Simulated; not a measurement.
**What a change does: single-point calculation on RuF3**

System: RuF3 (4 atoms in the cell).
Method of the first run: DFT PBEsol, scalar-relativistic, plane waves, PAW, spin-polarised.

The structure was built on a prototype by a generator; it need not be a known phase. Text and figures count atoms from 1; the logs count them from 0 in places.

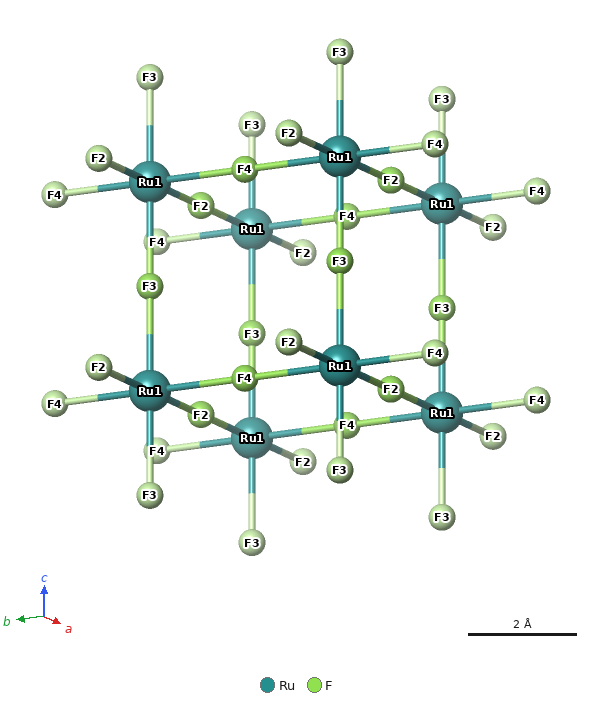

Figure 1. The input geometry (ball-and-stick view of the cell of the calculation, seen at an oblique angle; neighbours outside the cell are drawn fainter; atoms are numbered from 1 in the order of the input). Near neighbours in the crystal (not all of them lie inside the picture): Ru has 6 F at 2.01 Å; F has 2 Ru at 2.01 Å.

### Input file, the first run
```yaml
crystal:
  lattice:
    - [4.02, 0.0, 0.0]
    - [0.0, 4.02, 0.0]
    - [0.0, 0.0, 4.02]
  atoms:
    - { symbol: Ru, position: [0.0, 0.0, 0.0], spin: 1.0 }
    - { symbol: F, position: [0.5, 0.0, 0.0] }
    - { symbol: F, position: [0.0, 0.0, 0.5] }
    - { symbol: F, position: [0.0, 0.5, 0.0] }
basis:
  ecutwfc: 420
  ecutrho_ratio: 4
kpoints:
  mp_grid: { grid: [8, 8, 8] }
hamiltonian:
  xc: pbesol
scf:
  occupations: { method: gaussian, width: 0.05 }
output:
  forces: true
  stress: true
  eigenvalues: true
  populations: true
magnetization:
  spin_polarized: true
```

Hardware: 4 threads of an Arm (aarch64) CPU, shared host.

### Output, shortened to warnings, some set-up lines, iterations and results (the first run)
```
Basis set: ecut = 420 eV, 1309 PW (Γ), exchange–correlation on 54×54×54 points (8 copies of the dense FFT grid, shifted against one another)
Symmetry: 48 space group operations
k-points: 35 of 512
Initial density: superposition of atomic densities (chi_scale 0.1, normalization cell, long waves kept (reshape's long-wave potential 0.03 eV rms))
[...]
SCF iter   1: F=—  HF=-8216.468813 eV  |F-HF|=—  |Δ(HF+E_count)|=         —  Δρ=7.33e-2 (↑7.33e-2 ↓6.09e-2)  dr2=7.17e0  dr2_m=3.56e-1  M=1.848 μB ∫|m|=1.849 μB  β_m=0.30  …
SCF iter   2: F=—  HF=-8215.100587 eV  |F-HF|=—  |Δ(HF+E_count)|=    1.37e0  Δρ=4.43e-2 (↑4.43e-2 ↓2.59e-2)  dr2=1.26e0  dr2_m=2.36e-1  M=1.928 μB ∫|m|=1.932 μB  β_m=0.41  …
SCF iter   3: F=—  HF=-8214.956361 eV  |F-HF|=—  |Δ(HF+E_count)|=   1.44e-1  Δρ=1.56e-2 (↑1.56e-2 ↓1.30e-2)  dr2=6.68e-2  dr2_m=4.80e-2  M=1.930 μB ∫|m|=1.937 μB  β_m=0.55  …
SCF iter   4: F=—  HF=-8215.043702 eV  |F-HF|=—  |Δ(HF+E_count)|=         —  Δρ=4.01e-3 (↑4.01e-3 ↓3.14e-3)  dr2=2.44e-3  dr2_m=5.28e-3  M=1.953 μB ∫|m|=1.964 μB  β_m=0.55  …
SCF iter   5: F=—  HF=-8215.073619 eV  |F-HF|=—  |Δ(HF+E_count)|=   2.99e-2  Δρ=2.54e-3 (↑1.67e-3 ↓2.54e-3)  dr2=4.47e-3  dr2_m=1.39e-3  M=1.952 μB ∫|m|=1.965 μB  β_m=0.77  …
SCF iter   6: F=—  HF=-8215.090626 eV  |F-HF|=—  |Δ(HF+E_count)|=   1.70e-2  Δρ=1.39e-3 (↑1.39e-3 ↓9.44e-4)  dr2=1.13e-3  dr2_m=2.71e-4  M=1.956 μB ∫|m|=1.970 μB  β_m=0.73  …
SCF iter   7: F=—  HF=-8215.091267 eV  |F-HF|=—  |Δ(HF+E_count)|=   6.41e-4  Δρ=4.49e-4 (↑2.91e-4 ↓4.49e-4)  dr2=1.77e-4  dr2_m=2.85e-5  M=1.959 μB ∫|m|=1.973 μB  β_m=0.72  …
SCF iter   8: F=—  HF=-8215.091299 eV  |F-HF|=—  |Δ(HF+E_count)|=   3.10e-5  Δρ=1.29e-4 (↑1.29e-4 ↓6.71e-5)  dr2=1.03e-5  dr2_m=1.41e-6  M=1.958 μB ∫|m|=1.973 μB  β_m=0.69  …
SCF iter   9: F=—  HF=-8215.091154 eV  |F-HF|=—  |Δ(HF+E_count)|=   1.44e-4  Δρ=4.46e-5 (↑4.46e-5 ↓2.51e-5)  dr2=1.77e-6  dr2_m=1.12e-7  M=1.958 μB ∫|m|=1.973 μB  β_m=0.85  …
SCF iter  10: F=—  HF=-8215.091156 eV  |F-HF|=—  |Δ(HF+E_count)|=   1.46e-6  Δρ=7.10e-6 (↑7.10e-6 ↓5.73e-6)  dr2=4.30e-9  dr2_m=2.02e-8  M=1.959 μB ∫|m|=1.973 μB  β_m=0.83  …
SCF iter  11: F=-8215.091156 eV  HF=-8215.091156 eV  |F-HF|=1.87e-9  |Δ(HF+E_count)|=   4.15e-9  Δρ=2.60e-6 (↑2.22e-6 ↓2.60e-6)  dr2=5.22e-9  dr2_m=6.78e-10  M=1.959 μB …
SCF 1 converged in 11 iterations: F = -8215.091156 eV  dr2 = 5.22e-9
SCF converged after 11 iterations
Magnetization: 1.9585 μB (19.4793 up, 17.5207 down)
Absolute magnetization: 1.9748 μB (∫|ρ↑−ρ↓|, with the PAW one-centre terms)
Spin contamination: 0.0040 ħ² per cell (⟨S²⟩ above its minimum at these occupations)
Per-site moments (μB) at R_I (Å): [(1.2640748359042142, 0.8291249999999999), (0.0911962299365179, 0.8291249999999999), (0.09119622993651795, 0.8291249999999999), (0.09119622993651785, 0.8291249999999999)]
Free energy (F): -8215.091156 eV
Harris-Foulkes:  -8215.091156 eV  (|F-HF|=1.87e-9)
Internal energy: -8215.084550 eV  (E = F + TS)
E sigma→0 (E₀):  -8215.087853 eV
Entropy (-TS):   -0.006606 eV (-1.651 meV/atom)
Fermi energy:    4.548798 eV
--- Per-component energies (eV) ---
  E_band       = -494.173577
  E_kinetic    = 1122.238021
  E_local      = -4845.414394  (includes V_loc(G=0)·N_el)
  E_nonlocal   = 571.790583
  E_hartree    = 1805.747542
  E_xc         = -418.583630
  E_vxc        = -533.883132  (∫ρ·V_xc dr)
  E_paw        = -3981.175234  (= ΣΔE_a)
  E_vpaw       = -420.405297  (= ΣTr[D̂ρ^β])
  E_aug_tail   = 0.006151  (compensation charges beyond the density's cutoff)
  E_ewald      = -2470.074213
  E_core_change = 0.380624  (= ΣΔE_core)
  E_smearing   = -0.006606  (= −TS)
  E_closure    = 0.000000  (closes the sum)
  Σ components = -8215.091156   (vs F -8215.091156, Δ=0.00e0)
--- Forces (eV/Å), atoms counted from 1 ---
  atom   1  Ru    -0.00000000    -0.00000000    -0.00000000
  atom   2  F     -0.00000000    -0.00000000    -0.00000000
  atom   3  F      0.00000000     0.00000000    -0.00000000
  atom   4  F      0.00000000    -0.00000000    -0.00000000
  max |Σ_I F_I| component: 1.86e-29 eV/Å
--- Stress (GPa, compression-positive) ---
       -3.520445      -0.000000      -0.000000
        0.000000      -3.520445       0.000000
        0.000000       0.000000      -3.520445
  P = ⅓ Tr σ = -3.5204 GPa (-35.204 kbar)
--- Löwdin populations: 4 sites ---
  site symbol       q [e]    m [muB]
     0     Ru     14.5623     1.5969
     1      F      7.4344     0.1070
     2      F      7.4344     0.1070
     3      F      7.4344     0.1070
  spilling = 0.003638 (of n_electrons = 37.000000)
```

The input of the second run differs as follows (lines with − go, lines with + come):
```diff
-    - [4.02, 0.0, 0.0]
-    - [0.0, 4.02, 0.0]
-    - [0.0, 0.0, 4.02]
+    - [4.0271722183, 0.0, 0.0]
+    - [0.0, 4.0271722183, 0.0]
+    - [0.0, 0.0, 4.0271722183]
-    - { symbol: Ru, position: [0.0, 0.0, 0.0], spin: 1.0 }
+    - { symbol: Ru, position: [0.0, 0.0, 0.0], spin: 1.36 }
```

How does the second run compare with the first run?

With the same functional and potentials, the second run lies 2.0 meV per atom higher. The pressure goes from −3.52 to −3.96 GPa. The volume per atom goes from 16.24 to 16.33 Å³.

### Output, shortened to warnings, some set-up lines, iterations and results (the second run)
```
Basis set: ecut = 420 eV, 1309 PW (Γ), exchange–correlation on 54×54×54 points (8 copies of the dense FFT grid, shifted against one another)
Symmetry: 48 space group operations
k-points: 35 of 512
Initial density: superposition of atomic densities (chi_scale 0.1, normalization cell, long waves kept (reshape's long-wave potential 0.03 eV rms))
[...]
SCF iter   1: F=—  HF=-8216.466035 eV  |F-HF|=—  |Δ(HF+E_count)|=         —  Δρ=6.98e-2 (↑6.98e-2 ↓6.23e-2)  dr2=7.21e0  dr2_m=2.75e-1  M=1.994 μB ∫|m|=1.996 μB  β_m=0.30  …
SCF iter   2: F=—  HF=-8215.062755 eV  |F-HF|=—  |Δ(HF+E_count)|=    1.40e0  Δρ=3.99e-2 (↑3.99e-2 ↓2.55e-2)  dr2=1.26e0  dr2_m=1.28e-1  M=1.957 μB ∫|m|=1.962 μB  β_m=0.40  …
SCF iter   3: F=—  HF=-8214.932736 eV  |F-HF|=—  |Δ(HF+E_count)|=   1.30e-1  Δρ=1.48e-2 (↑1.48e-2 ↓1.18e-2)  dr2=7.14e-2  dr2_m=2.62e-2  M=1.948 μB ∫|m|=1.956 μB  β_m=0.55  …
SCF iter   4: F=—  HF=-8215.062529 eV  |F-HF|=—  |Δ(HF+E_count)|=   1.30e-1  Δρ=4.01e-3 (↑4.01e-3 ↓3.67e-3)  dr2=8.61e-3  dr2_m=3.62e-3  M=1.963 μB ∫|m|=1.975 μB  β_m=0.61  …
SCF iter   5: F=—  HF=-8215.083096 eV  |F-HF|=—  |Δ(HF+E_count)|=   2.06e-2  Δρ=1.10e-3 (↑6.97e-4 ↓1.10e-3)  dr2=5.20e-4  dr2_m=3.80e-4  M=1.978 μB ∫|m|=1.992 μB  β_m=0.81  …
SCF iter   6: F=—  HF=-8215.083412 eV  |F-HF|=—  |Δ(HF+E_count)|=   3.16e-4  Δρ=3.17e-4 (↑2.67e-4 ↓3.17e-4)  dr2=2.63e-4  dr2_m=3.63e-6  M=1.985 μB ∫|m|=2.000 μB  β_m=0.82  …
SCF iter   7: F=—  HF=-8215.083387 eV  |F-HF|=—  |Δ(HF+E_count)|=   2.51e-5  Δρ=5.85e-5 (↑3.22e-5 ↓5.85e-5)  dr2=5.64e-6  dr2_m=1.73e-7  M=1.984 μB ∫|m|=1.999 μB  β_m=0.86  …
SCF iter   8: F=—  HF=-8215.083245 eV  |F-HF|=—  |Δ(HF+E_count)|=   1.42e-4  Δρ=2.90e-5 (↑2.57e-5 ↓2.90e-5)  dr2=5.23e-7  dr2_m=1.83e-7  M=1.983 μB ∫|m|=1.998 μB  β_m=0.93  …
SCF iter   9: F=—  HF=-8215.083245 eV  |F-HF|=—  |Δ(HF+E_count)|=   5.39e-8  Δρ=1.10e-5 (↑1.10e-5 ↓1.04e-5)  dr2=4.93e-8  dr2_m=3.03e-8  M=1.983 μB ∫|m|=1.998 μB  β_m=0.96  …
SCF iter  10: F=-8215.083245 eV  HF=-8215.083245 eV  |F-HF|=2.18e-11  |Δ(HF+E_count)|=   6.02e-9  Δρ=1.07e-6 (↑1.07e-6 ↓9.94e-7)  dr2=8.10e-10  dr2_m=4.74e-11  M=1.983 μB …
SCF 1 converged in 10 iterations: F = -8215.083245 eV  dr2 = 8.10e-10
SCF iter   1: F=—  HF=-8215.083245 eV  |F-HF|=—  |Δ(HF+E_count)|=         —  Δρ=1.07e-6 (↑1.07e-6 ↓9.93e-7)  dr2=8.11e-10  dr2_m=4.68e-11  M=1.983 μB ∫|m|=1.998 μB  …
SCF iter   2: F=—  HF=-8215.060370 eV  |F-HF|=—  |Δ(HF+E_count)|=   2.29e-2  Δρ=4.88e-3 (↑4.88e-3 ↓2.75e-3)  dr2=4.16e-3  dr2_m=7.54e-3  M=1.564 μB ∫|m|=1.576 μB  …
SCF iter   3: F=—  HF=-8215.083267 eV  |F-HF|=—  |Δ(HF+E_count)|=   2.29e-2  Δρ=3.47e-4 (↑3.47e-4 ↓1.20e-4)  dr2=1.16e-4  dr2_m=1.62e-5  M=1.979 μB ∫|m|=1.994 μB  …
an SCF towards the filling of the open d shells in which the orbitals that avoid the neighbouring atoms hold both spins ahead of the others, with the run's symmetry operations kept, reached no lower state that the run goes on to. This is no proof of a minimum
SCF converged after 10 iterations
Magnetization: 1.9833 μB (19.4916 up, 17.5084 down)
Absolute magnetization: 1.9998 μB (∫|ρ↑−ρ↓|, with the PAW one-centre terms)
Spin contamination: 0.0042 ħ² per cell (⟨S²⟩ above its minimum at these occupations)
Per-site moments (μB) at R_I (Å): [(1.2832269716077096, 0.8306042700243749), (0.09163566083943657, 0.8306042700243749), (0.09163566083943672, 0.8306042700243749), (0.09163566083943646, 0.8306042700243749)]
Free energy (F): -8215.083245 eV
Harris-Foulkes:  -8215.083245 eV  (|F-HF|=2.18e-11)
Internal energy: -8215.076557 eV  (E = F + TS)
E sigma→0 (E₀):  -8215.079901 eV
Entropy (-TS):   -0.006689 eV (-1.672 meV/atom)
Fermi energy:    4.476104 eV
--- Per-component energies (eV) ---
  E_band       = -496.071908
  E_kinetic    = 1121.918721
  E_local      = -4852.037089  (includes V_loc(G=0)·N_el)
  E_nonlocal   = 571.754105
  E_hartree    = 1808.202284
  E_xc         = -418.495460
  E_vxc        = -533.762669  (∫ρ·V_xc dr)
  E_paw        = -3981.130786  (= ΣΔE_a)
  E_vpaw       = -420.355936  (= ΣTr[D̂ρ^β])
  E_aug_tail   = 0.006163  (compensation charges beyond the density's cutoff)
  E_ewald      = -2465.675119
  E_core_change = 0.380624  (= ΣΔE_core)
  E_smearing   = -0.006689  (= −TS)
  E_closure    = -0.000000  (closes the sum)
  Σ components = -8215.083245   (vs F -8215.083245, Δ=0.00e0)
--- Forces (eV/Å), atoms counted from 1 ---
  atom   1  Ru    -0.00000000    -0.00000000    -0.00000000
  atom   2  F      0.00000000    -0.00000000     0.00000000
  atom   3  F      0.00000000     0.00000000    -0.00000000
  atom   4  F      0.00000000     0.00000000    -0.00000000
  max |Σ_I F_I| component: 3.34e-29 eV/Å
--- Stress (GPa, compression-positive) ---
       -3.955049       0.000000      -0.000000
        0.000000      -3.955049       0.000000
        0.000000       0.000000      -3.955049
  P = ⅓ Tr σ = -3.9550 GPa (-39.550 kbar)
--- Löwdin populations: 4 sites ---
  site symbol       q [e]    m [muB]
     0     Ru     14.5599     1.6198
     1      F      7.4351     0.1074
     2      F      7.4351     0.1074
     3      F      7.4351     0.1074
  spilling = 0.003641 (of n_electrons = 37.000000)
```

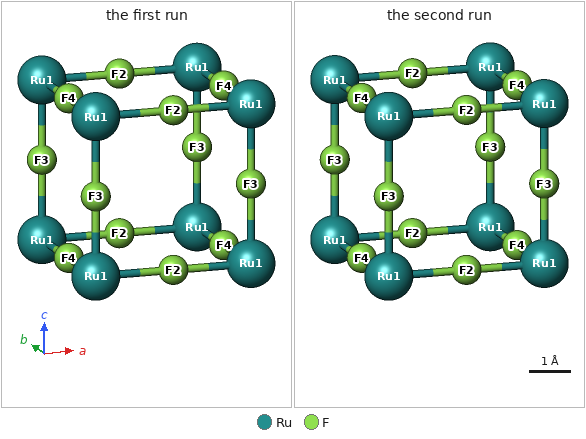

Figure 2. The two input geometries at one scale (ball-and-stick view of the cell of the calculation, seen slightly off an axis). The atoms keep their places relative to the cell (all moves are under 0.005 Å). The drawn cell changes as follows: a = b = c 4.020 → 4.027 Å (+0.2 %); the volume changes by +0.5 %.

### The two runs side by side

| quantity | the first run | the second run |
| --- | --- | --- |
| outcome | converged | converged |
| free energy per atom (eV) | −2053.7728 | −2053.7708 |
| energy per atom, smearing taken to zero (eV) | −2053.7720 | −2053.7700 |
| gap on the mesh (eV) | 0.00 | 0.00 |
| net moment of the cell (μB) | 1.96 | 1.98 |
| absolute moment of the cell (μB) | 1.97 | 2.00 |
| pressure (GPa) | −3.52 | −3.96 |
| volume per atom (Å³) | 16.24 | 16.33 |
| largest force (eV/Å) | 0.000 | 0.000 |
| SCF iterations | 11 | – |
| irreducible k-points | 35 | 35 |
| plane waves at Γ | 1309 | 1309 |
| wall time (shared host) | 5 s | 11 s |
